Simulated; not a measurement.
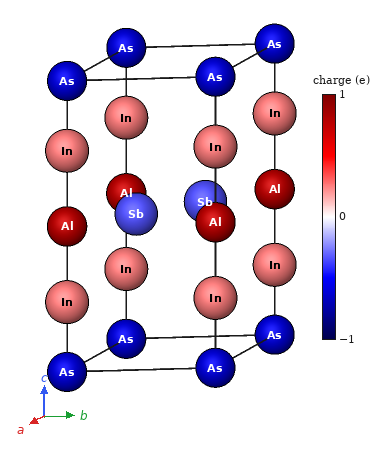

Shown here is a spheres-only view of the crystal, taken slightly off an axis. The frame is the simulation cell; atoms at its boundary are shown with their periodic copies. The atoms of this AlIn2Sb2As cell are coloured by their Bader charge.

The numbers come from DFT PBE, scalar-relativistic, plane waves, PAW, using plane waves up to 420 eV, k-points on a 12×12×4 grid, Gaussian smearing of 0.1 eV, no spin polarisation.

**What do the colours say about charge transfer?**

Most positive: Al; most negative: As. Charges: about Al +0.8 e; In +0.3 e; Sb -0.3 e; As -0.6 e.

The structure comes from a random cell made by a generator, so it need not be a real form of the compound. Earlier steps of the study may have refined or changed the cell and positions. A calculation with the program used it as input.

Cost: the PBE single point behind this (6 atoms in its input) took 2.6 min of wall time on one thread of Arm Neoverse V2, with a peak memory of 1.2 GiB. The host was shared, and the program was a development build.
